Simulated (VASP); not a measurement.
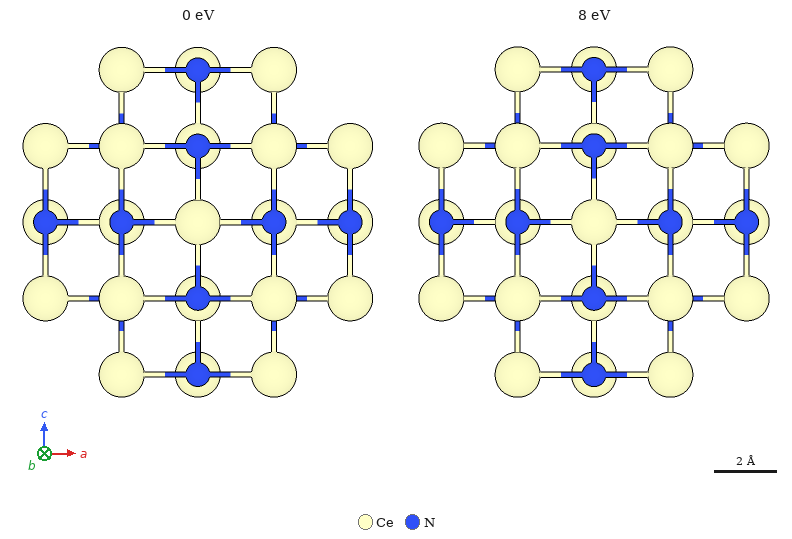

A crystal of CeN (a generated structure, set up in Fm-3m), relaxed (cell and atoms) with several values of the Hubbard U on Ce f. The picture shows the first and the last member. The picture is a ball-and-stick view of the conventional cell (4 times the calculation's cell), seen along the b axis. Lengths and directions refer to the drawn axes.

Computed with VASP 6.6.1: LDA, VASP PAW LDA potentials, recommended. (plane-wave cutoff 600 eV; k-point mesh 7 × 7 × 7; occupations fermi-dirac; smearing width 0.05 eV; collinear spin)

| Hubbard U (eV) | volume (Å³/atom) | a (Å) |
| --- | --- | --- |
| 0 | 15.328 | 4.968 |
| 2 | ? | ? |
| 3 | 15.400 | 4.976 |
| 4 | 15.414 | 4.977 |
| 5 | 15.422 | 4.978 |
| 6 | 15.423 | 4.978 |
| 8 | 15.430 | 4.979 |

Question: Estimate the missing row from the others, and compare with the calculation.

Answer: A parabola through three neighbouring rows (0, 3, 4) gives, with Lagrange weights, (0.1667)(15.328) + (1.3333)(15.400) + (−0.5000)(15.414) = 15.381 Å³/atom. The calculation gives 15.380 Å³/atom (a = 4.974 Å). The estimate is 0.001 Å³/atom too high. From the first member to the last: Ce–Ce 3.513 → 3.521 Å, Ce–N 2.484 → 2.490 Å.

The whole series:

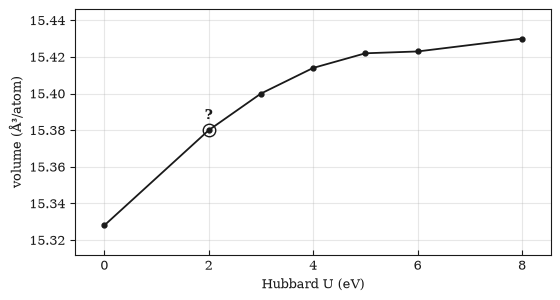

Wall times with 2 atoms in the input: LDA+U cell relaxation (6 runs), 45 to 59 s each; LDA cell relaxation, 58 s. They ran on one MPI rank of Intel Xeon 6975P-C (Granite Rapids). Launch command: `mpirun -np 1 vasp_std > vasp.out`. The times give a sense of scale, and aren't a controlled comparison. The hosts were shared, so the times are rough.
